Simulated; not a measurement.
CaPd5 (6 atoms in the cell), run with an electronic-structure code.

```
crystal:
  lattice:
    - [5.248633021092, 2.886734038681e-11, 0.0]
    - [-2.624316510571, 4.545449531393, 0.0]
    - [0.0, 0.0, 4.0619855554]
  atoms:
    - { symbol: Ca, position: [0.0, 0.0, 0.0] }
    - { symbol: Pd, position: [0.3333333333333, 0.6666666666667, 0.0] }
    - { symbol: Pd, position: [0.6666666666667, 0.3333333333333, 0.0] }
    - { symbol: Pd, position: [0.5, 0.0, 0.5] }
    - { symbol: Pd, position: [0.5, 0.5, 0.5] }
    - { symbol: Pd, position: [0.0, 0.5, 0.5] }
basis:
  ecutwfc: 420
  ecutrho_ratio: 4
kpoints:
  mp_grid: { grid: [6, 6, 8] }
hamiltonian:
  xc: pbesol
scf:
  occupations: { method: fermi_dirac, width: 2.0 }
  max_iter: 50
output:
  forces: true
  stress: true
```

Run as:
```bash
dft run input.yaml --threads 8 --pin off --max-ram 15360MiB --backend cpu --events-out ev --progress --plain --runs-dir out
```

**How does the iteration go?**

It converged, after 9 iterations. The residual falls at every step. The input holds a fault (a smearing of electronvolts). The SCF closed all the same, which doesn't make the results meaningful for the real system.

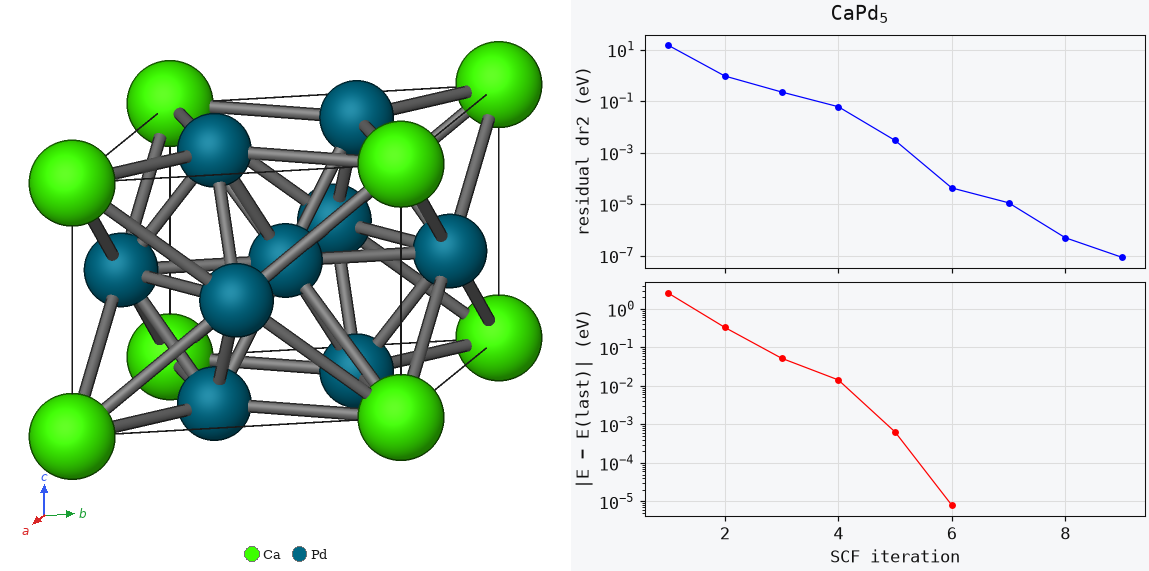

Beside the plot: the structure in its conventional cell.

SCF iterations of a calculation: density residual dr2, distance of the Harris–Foulkes energy from its last value. Energy differences below 3 × 10⁻⁶ eV aren't drawn. The starting density is a sum of atomic densities corrected by a trained network.

Run time: the run behind this (6 atoms in its input) took 5.2 s of wall time on 8 threads of AMD EPYC (Zen 3), with a peak memory of 0.83 GiB. The host was shared, so the time is rough. The program was a development build.
